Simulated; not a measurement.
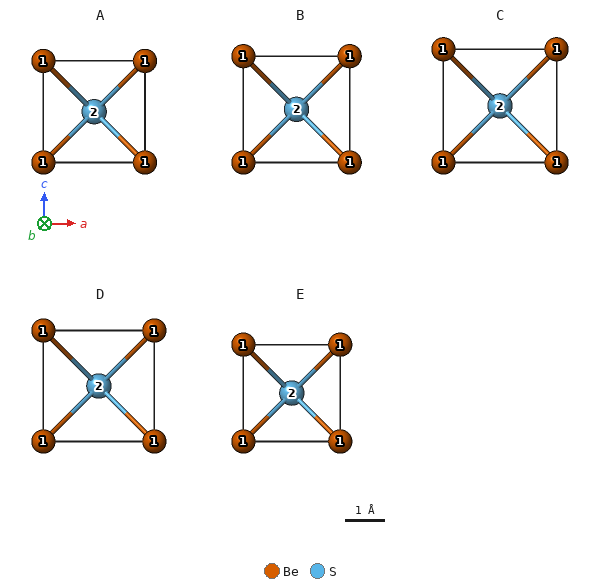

5 geometries from one relaxation of crystalline BeS (built on the CsCl type), in shuffled order. Style: ball-and-stick. Shown: the cell of the calculation, along the b axis.

Computed with DFT, PBE, plane waves, PAW. Settings: plane-wave cutoff 420 eV; k-point mesh 10 × 10 × 10; occupations fermi dirac; smearing width 0.02 eV; no spin polarisation; cell and atoms relaxed; force threshold 0.005 eV/Å.

Q: Put them in the order of the run, from the start to the converged end.

A: E, A, B, D, C. They are steps 0, 1, 2, 3, 9, at +933 meV per atom, +417 meV per atom, +133 meV per atom, +18.7 meV per atom relative to the last. The atoms keep their places relative to the cell (all moves are under 0.005 Å). The volume changes by +59.7 %, with a = b = c 2.504 → 2.927 Å (+16.9 %). Among the contacts that change: S2–S2 2.504 → 2.927 Å, Be1–S2 2.169 → 2.535 Å. The space group stays Pm-3m (No. 221). After 7 accepted moves (9 points after the start) the energy has fallen by 933 meV per atom. All forces vanish by symmetry, so only the cell relaxes. The pressure goes from 93.97 to 0.03 GPa. The SCF was repeated twice at an unchanged geometry on a basis and grid sized afresh for the cell, which shifted the energy by 7.1 meV per atom at most. Cost: 4.1 s on 2 threads of Arm Neoverse V1, on a shared host, peak memory 0.28 GiB.
